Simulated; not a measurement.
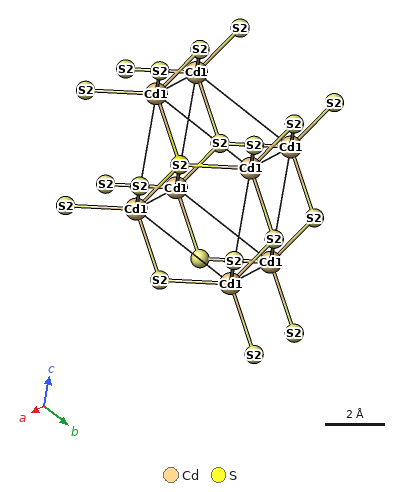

Figure 1. The structure (ball-and-stick view of the reduced cell, seen slightly off an axis; neighbours outside the cell are drawn fainter; atoms are numbered from 1 in the order of the input).

## Band-structure calculation, with input and output: CdS

CdS (2 atoms in the cell), computed with DFT, r2SCAN, plane waves, PAW, no spin polarisation.

The structure was built on a prototype by a generator. The geometry comes from this level: r2SCAN (a point of a series of strains). It belongs to a series of runs on one base structure; here: uniaxial_x strain +1.5%. Figures and captions count atoms from 1; the log counts them from 0 in places.

What the program printed
```
scf.n_extra_bands = 4 over 13 filled bands (N_el = 26.0): the run solves 17 bands
Engine: dft, x86_64-unknown-linux-gnu
Pseudopotentials: kind: paw
Pseudopotential: Cd, paw, valence charge 20, recommended cutoff 500 eV (meta_gga), Cd.paw
Pseudopotential: S, paw, valence charge 6, recommended cutoff 500 eV (meta_gga), S.paw
Functional definition: r2SCAN
  parameter k0 = 0.174
  parameter k1 = 0.065
  parameter a1 = 4.9479
  exchange = r2scan_x(k0 = k0, k1 = k1, a1 = a1)
  correlation = r2scan_c
Crystal: 2 atoms, lattice volume = 51.545 Å³
Basis set: ecut = 500 eV, 1315 PW (Γ), exchange–correlation on 128×128×128 points (64 copies of the dense FFT grid, shifted against one another)
Bands: 17, of which v1, the nominal top of the filled ones, is band 13 counted from 1 (12 counted from 0)
Symmetry: 8 space group operations
Space group: I-4m2 (ITA 119), of the structure as read, at distance tolerance 3.7e-5 Å
k-points: 59 of 512 (time reversal used)
Non-local potential: Cd, projectors of the file, l = 0: 3, l = 1: 2, l = 2: 2, l = 3: 1
Non-local potential: S, projectors of the file, l = 0: 2, l = 1: 2, l = 2: 2
PAW form: soft (Blöchl's): semilocal exchange-correlation on the pseudo side does not see the compensation charge
PAW frozen core: Cd, regenerated for the run's functional (the file was generated under x = pbe(κ = 0.804, μ = 0.2195149727645171), c = pbe(β = 0.06672455060314922))
PAW frozen core: S, regenerated for the run's functional (the file was generated under x = pbe(κ = 0.804, μ = 0.2195149727645171), c = pbe(β = 0.06672455060314922))
PAW one-centre angular grid: Cd, 590 points (default); XC on 160 Gauss nodes
PAW one-centre angular grid: S, 302 points (default); XC on 160 Gauss nodes
Initial density: superposition of atomic densities (neutral atoms: chi_scale 0, normalization atom), corrected by the library's trained network
Initial wavefunctions: pseudopotential atomic-orbital guess
Functional: x = r2scan, c = r2scan; τ floored in thin density (d = 2e-4 eV/Å³)
SCF iter   1: F=—  HF=-9175.596751 eV  |F-HF|=—  |Δ(HF+E_count)|=         —  Δρ=5.91e-3  dr2=9.52e-3  dr2_τ=1.56e-2  ethr=1.77e-3  ⟨swp⟩=4.9  Hψ=4352  notcnv=0  defer=113
preconditioner: auto → none  [insulator: Δε(μ)=1.467 eV  Ē_g=12.927 eV  n_scr=14 (ndim 8)  ℏωp=21.9 eV  f_vac=0.144  ε∞_Penn≈3.9]
SCF iter   2: F=—  HF=-9175.606807 eV  |F-HF|=—  |Δ(HF+E_count)|=   1.01e-2  Δρ=3.03e-3  dr2=2.02e-3  dr2_τ=4.34e-4  ethr=3.66e-5  ⟨swp⟩=3.5  Hψ=2290  notcnv=0  defer=116
SCF iter   3: F=—  HF=-9175.607518 eV  |F-HF|=—  |Δ(HF+E_count)|=   7.11e-4  Δρ=1.29e-3  dr2=4.57e-4  dr2_τ=4.84e-5  ethr=7.77e-6  ⟨swp⟩=2.4  Hψ=1576  notcnv=0  defer=116
SCF iter   4: F=—  HF=-9175.607626 eV  |F-HF|=—  |Δ(HF+E_count)|=   1.08e-4  Δρ=5.86e-5  dr2=7.31e-7  dr2_τ=1.53e-7  ethr=1.76e-6  ⟨swp⟩=3.0  Hψ=1890  notcnv=0  defer=116
SCF iter   5: F=—  HF=-9175.607631 eV  |F-HF|=—  |Δ(HF+E_count)|=   4.21e-6  Δρ=1.35e-5  dr2=4.89e-8  dr2_τ=1.57e-8  ethr=2.81e-9  ⟨swp⟩=2.0  Hψ=1534  notcnv=0  defer=1
SCF iter   6: F=-9175.607631 eV  HF=-9175.607631 eV  |F-HF|=1.70e-9  |Δ(HF+E_count)|=   6.87e-8  Δρ=2.89e-6  dr2=4.05e-9  dr2_τ=2.55e-10  ethr=1.88e-10  ⟨swp⟩=8.0  Hψ=7008  notcnv=0
SCF 1 converged in 6 iterations: F = -9175.607631 eV  dr2 = 4.05e-9
  greatest PAW one-centre occupation: 1.002 electrons in one spin orbital (limit 2), on the Cd atom at site 0 (counted from 0), in its partial waves of l = 1
NSCF: frozen V_eff on 6 k-points
SCF converged after 6 iterations
Free energy (F): -9175.607631 eV
Harris-Foulkes:  -9175.607631 eV  (|F-HF|=1.70e-9)
Internal energy: -9175.607631 eV  (E = F + TS)
E sigma→0 (E₀):  -9175.607631 eV
Fermi energy:    6.128741 eV
--- Per-component energies (eV) ---
  E_band       = -545.338047
  E_kinetic    = 611.323265
  E_local      = -4070.971946  (includes V_loc(G=0)·N_el)
  E_nonlocal   = 63.170173
  E_hartree    = 1868.033567
  E_xc         = -259.678433
  E_vxc        = -339.823565  (∫ρ·V_xc dr)
  E_paw        = -4715.971503  (= ΣΔE_a)
  E_vpaw       = -566.822597  (= ΣTr[D̂ρ^β])
  E_aug_tail   = 0.000007  (compensation charges beyond the density's cutoff)
  E_vtau       = 21.721964  (kinetic-family band-sum trace: ∫τ·v_τ [+ j·A + Jᵃ·Aᵃ] dr)
  E_ewald      = -2670.838223
  E_core_change = -0.674537  (= ΣΔE_core)
  E_smearing   = -0.000000  (= −TS)
  E_closure    = 0.000000  (closes the sum)
  Σ components = -9175.607631   (vs F -9175.607631, Δ=0.00e0)
--- Forces (eV/Å), atoms counted from 1 ---
  atom   1  Cd     0.00000000     0.00000000     0.00000000
  atom   2  S      0.00000000     0.00000000    -0.00000000
  max |Σ_I F_I| component: 0.00e0 eV/Å
--- Stress (GPa, compression-positive) ---
       -1.094466       0.000000       0.000000
        0.000000      -0.794688       0.000000
        0.000000       0.000000      -0.794688
  P = ⅓ Tr σ = -0.8946 GPa (-8.946 kbar)
--- Band table (eV; the first three rows and the last of 59) ---
  k-point 0: bands = ["-97.9006", "-58.0648", "-58.0648", "-58.0608", "-6.5149", "-1.7590", "-1.7503", "-1.7503", "-1.3045", "-1.3002", "6.0830", "6.1287", "6.1287", "7.6213", "13.1855", "13.1856", "13.1856"]
  k-point 1: bands = ["-97.9006", "-58.0649", "-58.0648", "-58.0609", "-6.4573", "-1.7355", "-1.7291", "-1.6963", "-1.3046", "-1.3014", "5.1630", "5.9822", "6.0169", "8.4120", "12.8740", "13.3747", "13.3856"]
  k-point 2: bands = ["-97.9006", "-58.0650", "-58.0648", "-58.0610", "-6.3175", "-1.6897", "-1.6827", "-1.5035", "-1.2979", "-1.2976", "3.7222", "5.7180", "5.7635", "9.2568", "12.7883", "13.6384", "13.6941"]
  k-point 58: bands = ["-97.9006", "-58.0652", "-58.0651", "-58.0610", "-5.9973", "-1.5226", "-1.5226", "-1.3382", "-1.2942", "-0.7132", "2.4205", "3.9878", "3.9941", "11.7985", "11.8646", "13.7118", "14.4803"]
```

File bands.tsv
```
# k_distance	band_0	band_1	band_2	band_3	band_4	band_5	band_6	band_7	band_8	band_9	band_10	band_11	band_12	band_13	band_14	band_15	band_16
# fermi_ev = 6.128741
# lock_threshold_ev = 1e-6
# [0, 0, 0] at k_distance = 0.000000
# [-0.5, -0.5, 0] at k_distance = 1.068854
# [-0.375, -0.375, 0.25] at k_distance = 1.443970
# [-0.375, 0, 0.375] at k_distance = 2.092074
# [0, 0, 0.5] at k_distance = 2.745009
# [-0.5, -0.25, 0.25] at k_distance = 3.500803
# levels_relative_to = fermi_ev
# free_energy_ev = -9175.607631
# largest_residual_norms_ev = 5.859e-4 4.275e-4 5.302e-4 4.255e-4 6.285e-4 2.789e-4 2.839e-4 3.104e-4 2.617e-4 4.271e-4 8.842e-4 1.807e-3 1.870e-3 8.240e-4 1.248e-3 1.469e-3 1.060e-3
0.000000	-104.029390	-64.193537	-64.193537	-64.189575	-12.643652	-7.887755	-7.878992	-7.878992	-7.433216	-7.428906	-0.045721	0.000000	0.000000	1.492548	7.056737	7.056869	7.056869
1.068854	-104.029367	-64.194077	-64.193783	-64.189786	-12.124692	-7.661804	-7.565997	-7.549518	-7.351643	-6.998311	-3.783384	-1.830231	-1.805290	3.878740	4.658047	9.615578	11.191793
1.443970	-104.029365	-64.193990	-64.193808	-64.189818	-12.137049	-7.686658	-7.609903	-7.511979	-7.388971	-6.889743	-3.753592	-2.429897	-1.482327	4.563546	5.745807	8.851352	9.473814
2.092074	-104.029365	-64.193990	-64.193808	-64.189818	-12.137049	-7.686658	-7.609903	-7.511979	-7.388971	-6.889743	-3.753592	-2.429897	-1.482327	4.563546	5.745807	8.851352	9.473814
2.745009	-104.029384	-64.193953	-64.193631	-64.189802	-12.249192	-7.771970	-7.762701	-7.399992	-7.393927	-7.074350	-4.229791	-0.754016	-0.694175	3.401836	7.396708	7.511520	7.749835
3.500803	-104.029360	-64.193968	-64.193888	-64.189785	-12.125991	-7.651382	-7.651319	-7.466911	-7.422976	-6.841950	-3.708228	-2.140917	-2.134591	5.669711	5.735906	7.583080	8.351520
```

File rho_z.tsv
```
# z_ang	rho[e/angstrom^3]
# format = dft-planar-average/11
# lattice	0.000000000	2.939214837	2.939214837
# lattice	2.983303059	0.000000000	2.939214837
# lattice	2.983303059	2.939214837	0.000000000
# sites	2
# site	48	0.000000000	0.000000000	0.000000000
# site	16	1.491651529	1.469607418	1.469607418
0.000000	1.482929e0
0.130874	1.453440e0
0.261748	1.319317e0
0.392622	1.118980e0
0.523496	8.994335e-1
0.654370	7.000100e-1
0.785244	5.432515e-1
0.916118	4.341220e-1
1.046992	3.650914e-1
1.177866	3.233280e-1
1.308740	2.963849e-1
1.439614	2.746886e-1
1.570488	2.518758e-1
1.701362	2.249825e-1
1.832236	1.945137e-1
1.963110	1.632911e-1
2.093984	1.345429e-1
2.224858	1.105075e-1
2.355732	9.206370e-2
2.486606	7.920509e-2
2.617480	7.182339e-2
2.748354	7.038997e-2
2.879228	7.644179e-2
3.010102	9.344806e-2
3.140976	1.287420e-1
3.271850	1.949352e-1
3.402724	3.074656e-1
3.533599	4.772421e-1
3.664473	7.014786e-1
3.795347	9.577534e-1
3.926221	1.205198e0
4.057095	1.394230e0
```

File v_z.tsv
```
# z_ang	v_es[eV]	v_tot[eV]
# format = dft-planar-average/11
# xc	r2scan
# density_cutoff_ev	2000
# datasets	Cd=:simpson_from_first_knot:soft:shift=0	S=:simpson_from_first_knot:soft:shift=0
# lattice	0.000000000	2.939214837	2.939214837
# lattice	2.983303059	0.000000000	2.939214837
# lattice	2.983303059	2.939214837	0.000000000
# sites	2
# site	48	0.000000000	0.000000000	0.000000000
# site	16	1.491651529	1.469607418	1.469607418
0.000000	2.449625e0	-9.876180e0
0.130874	1.803559e0	-1.085006e1
0.261748	1.119122e0	-1.169344e1
0.392622	5.243745e-1	-1.230963e1
0.523496	1.840643e-1	-1.252351e1
0.654370	1.932737e-1	-1.227424e1
0.785244	5.401660e-1	-1.166077e1
0.916118	1.146584e0	-1.071212e1
1.046992	1.916209e0	-9.504062e0
1.177866	2.749765e0	-8.200431e0
1.308740	3.576013e0	-6.874948e0
1.439614	4.420712e0	-5.524743e0
1.570488	5.400774e0	-4.054596e0
1.701362	6.558788e0	-2.390020e0
1.832236	7.788085e0	-6.410324e-1
1.963110	8.895539e0	9.836518e-1
2.093984	9.719091e0	2.311185e0
2.224858	1.021751e1	3.255173e0
2.355732	1.045702e1	3.846147e0
2.486606	1.050525e1	4.168717e0
2.617480	1.038886e1	4.222869e0
2.748354	1.012392e1	3.954067e0
2.879228	9.688276e0	3.433961e0
3.010102	9.042829e0	2.697365e0
3.140976	8.226049e0	1.589165e0
3.271850	7.338420e0	1.155283e-1
3.402724	6.468612e0	-1.522534e0
3.533599	5.661954e0	-3.209248e0
3.664473	4.924328e0	-4.837006e0
3.795347	4.246204e0	-6.322098e0
3.926221	3.618146e0	-7.660050e0
4.057095	3.034072e0	-8.828417e0
```

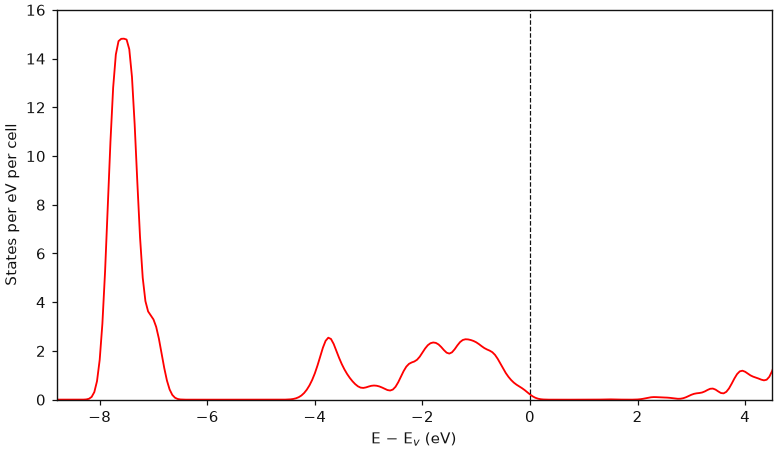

Figure 2. Density of states (the curve is built from the levels of the k mesh with Gaussians 0.3 eV wide, which also blur the band edges), with energies from the valence-band top. There is a gap of 1.49 eV on the k-point mesh. Small ripples come from the finite k-point mesh.

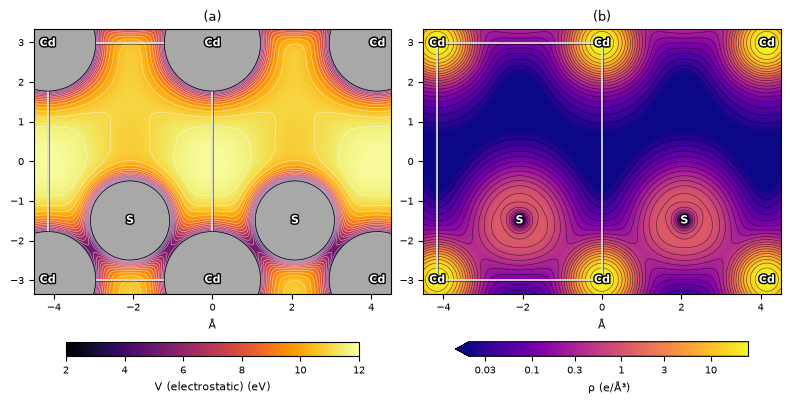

Figure 3. (a) electrostatic potential energy of an electron; (b) valence electron density on the (010) plane of the conventional cell. Grey discs, where drawn, cover atomic cores. The section cuts through Cd and S sites. Cd–S (2.56 Å): ρ is about 0.4 e/Å³ halfway. Away from the nuclei the density in this plane falls to 0.01 e/Å³ at its lowest. Outside the cores the potential energy rises away from the atoms and is highest about 2.5 Å from the nearest atoms; outside the discs it spans about 9 eV, and its zero is arbitrary. The plotted fields are those of the smooth pseudo-waves, so they aren't physical inside the PAW spheres.

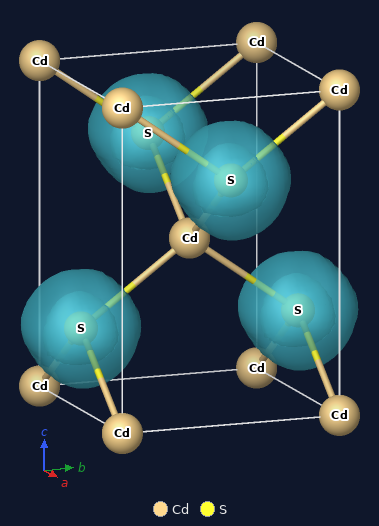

Figure 4. Isosurface of the electron localisation function at 0.8 (cyan), seen slightly off an axis. Core shells and regions of very low density are left out. Sticks mark near contacts. The outline is the cell set on symmetry axes. Profiles from the grid: Cd–S (2.56 Å): the ELF is about 0.35 at the midpoint.

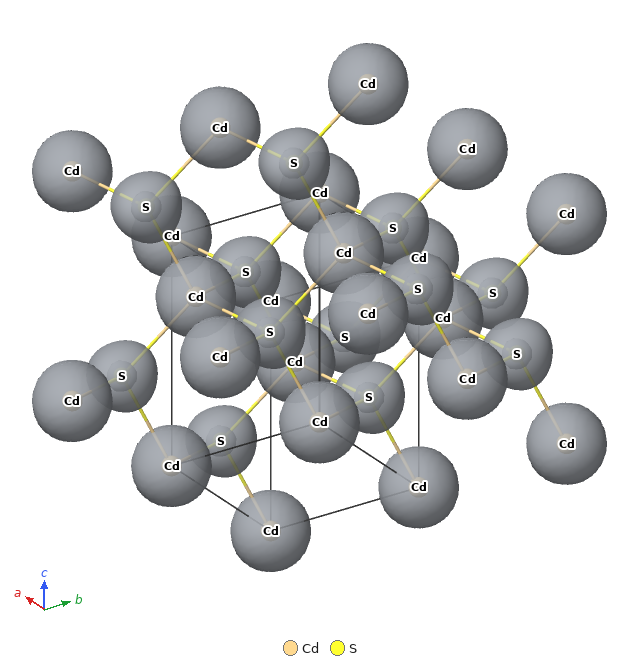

Figure 5. Isosurface of the valence pseudo-density at 0.8 e/Å³ (grey), seen at an oblique angle. Sticks mark near contacts. The outline is the cell set on symmetry axes. At this value the density breaks into separate islands; it holds about 70 % of the electrons treated as valence (semicore included). It is pinched off along the Cd–S (2.56 Å) contacts. On the grid the lowest density along these lines, outside the cores, is 0.39 e/Å³ (Cd–S, 2.56 Å).

This output came from the following input.

Input
```yaml
crystal:
  lattice:
    - [0.0, 2.9392148365, 2.9392148365]
    - [2.983303059, 0.0, 2.9392148365]
    - [2.983303059, 2.9392148365, 0.0]
  atoms:
    - { symbol: Cd, position: [0.0, 0.0, 0.0] }
    - { symbol: S, position: [0.25, 0.25, 0.25] }
kpoints:
  mp_grid: { grid: [8, 8, 8] }
  band_path:
    path:
      - [0.0, 0.0, 0.0]
      - [-0.5, -0.5, 0.0]
      - [-0.375, -0.375, 0.25]
      - [-0.375, 0.0, 0.375]
      - [0.0, 0.0, 0.5]
      - [-0.5, -0.25, 0.25]
    npoints: 1
hamiltonian:
  xc: r2scan
scf:
  occupations: { method: fixed }
  n_extra_bands: 4
output:
  forces: true
  stress: true
  eigenvalues: true
  write_density: true
  write_potential: true
  elf: true
  volumetric_format: npy
```

Command:
```bash
dft run input.yaml --threads 2 --pin off --max-ram 2211MiB --backend cpu --events-out ev --progress --plain --runs-dir out
```

Summary

| quantity | value |
| --- | --- |
| outcome | converged |
| space group (tolerance 0.01 Å) | I-4m2 (119) |
| electrons treated | 26 |
| free energy | −9175.6076 eV |
| Fermi energy | 6.129 eV |
| gap on the k-point mesh | 1.49 eV |
| pressure | −0.89 GPa |
| largest force (length of the vector) | under 0.001 eV/Å |
| hardware | 2 threads of Intel Xeon @ 2.50GHz (Skylake/Cascade Lake), 192 GiB of memory available, shared host |
| wall time | 7.8 s (CPU time 15 s) |
| peak memory | 0.57 GiB |
